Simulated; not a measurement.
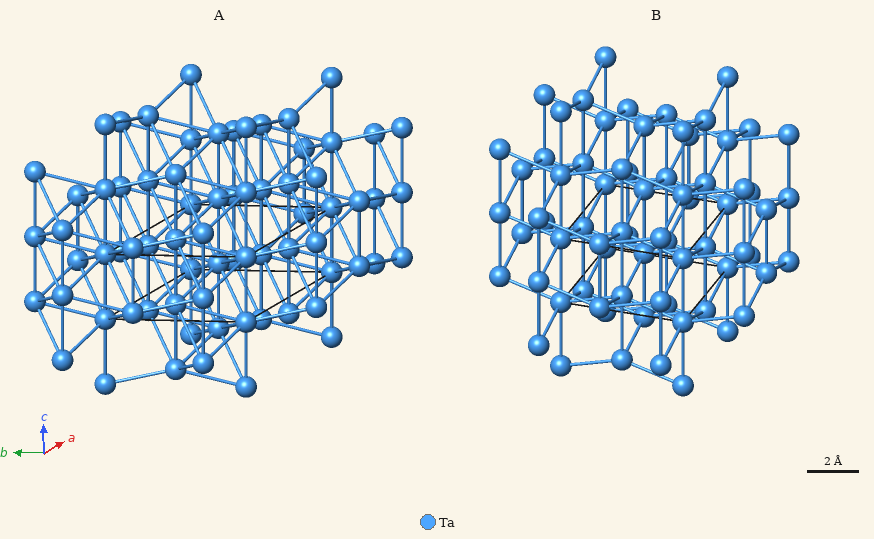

Two geometries of crystalline Ta (a generated structure, set up in I4_1/amd), drawn at one scale. One is the start of a relaxation, the other its converged end. A ball-and-stick model of the conventional cell (2 times the calculation's cell), repeated 1 × 1 × 2 with one cell outlined, seen from a free direction. Lengths and directions refer to the drawn axes.

Theory: DFT, PBE, plane waves (420 eV) with PAW, scalar-relativistic. Settings: plane-wave cutoff 420 eV; k-point mesh 13 × 13 × 9; occupations fermi dirac; smearing width 0.1 eV; no spin polarisation; cell and atoms relaxed; force threshold 0.01 eV/Å; at most 60 steps.

Q: Which geometry has the lower energy?

A: Structure A is the relaxed one. Phase: beta-Sn type. Over 15 accepted moves (18 points after the start) the energy falls by 1.300 eV per cell of the calculation. The largest force component goes from 0.00071 to 0.00083 eV/Å. The pressure goes from 6.19 to 0.01 GPa. The line search rejected the trial step at point 1 of the run, counted from 0. At 2 points the geometry stayed and the basis and grid were re-selected for the new cell (energy shift of 39.0 meV per cell of the calculation at most each time). No atom moves by more than 0.005 Å relative to the cell. Cell: a = b 5.179 → 5.613 Å (+8.4 %), c 2.828 → 2.887 Å (+2.1 %), γ 90.0° → 124.8°. Volume −1.5 %. Near-neighbour distances that change, for instance: Ta–Ta 3.926 → 2.976 Å, Ta–Ta 2.685 → 2.899 Å, Ta–Ta 3.347 → 3.545 Å, Ta–Ta 2.828 → 2.887 Å. New near contacts form: Ta–Ta (3.93 → 2.98 Å). Bond angles that change, for instance: Ta–Ta–Ta 94.0° → 126.6°, Ta–Ta–Ta 94.0° → 61.8°. The space group (tolerance 0.01 Å) goes from I4_1/amd (No. 141) to Fddd (No. 70).

Run time: the PBE relaxation behind this (2 atoms in its input) took 6 min of wall time on one thread of Intel Xeon Platinum 8259CL (Skylake/Cascade Lake). The command was `dft run input.yaml --threads 1 --pin off --max-ram 3584MiB --backend cpu --events-out ev --progress --plain --runs-dir out`. The host was shared with other jobs. The program was a development build.
